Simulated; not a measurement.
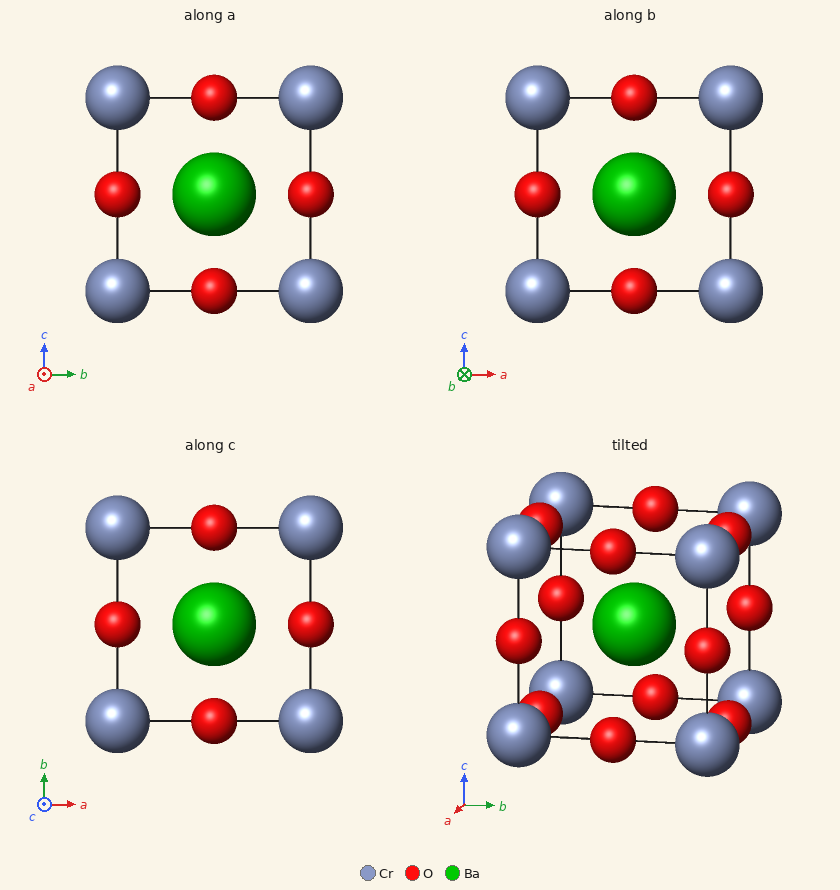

The crystal in a spheres-only representation, seen along the a axis, along the b axis, along the c axis and slightly off an axis. The box is the conventional unit cell; atoms on or close to its faces, edges and corners are drawn wherever they repeat.

Lattice parameters: a = 3.905 Å, b = 3.905 Å, c = 3.905 Å, α = 90.00°, β = 90.00°, γ = 90.00°. Put a along x and b in the xy plane.

**Write down what is shown as a POSCAR file.**

```
Cr O Ba
1.0
     3.905    0.000    0.000
     0.000    3.905    0.000
     0.000    0.000    3.905
Cr O Ba
1 3 1
Direct
  0.0000 0.0000 0.0000
  0.5000 0.0000 0.0000
  0.0000 0.5000 0.0000
  0.0000 0.0000 0.5000
  0.5000 0.5000 0.5000
```

The picture shows a generated cell, made by putting these elements into a known structure type (the compound may or may not exist in this form); the geometry isn't optimised. The program was used for an electronic-structure calculation on it.

At this level of theory the cell isn't at rest (compressed, at 6 GPa), so its distances can differ from those at equilibrium, the more so the softer the solid.

Run time: the run behind this (5 atoms in its input) took 40 s of wall time on one thread (processor not recorded). The program was a development build.
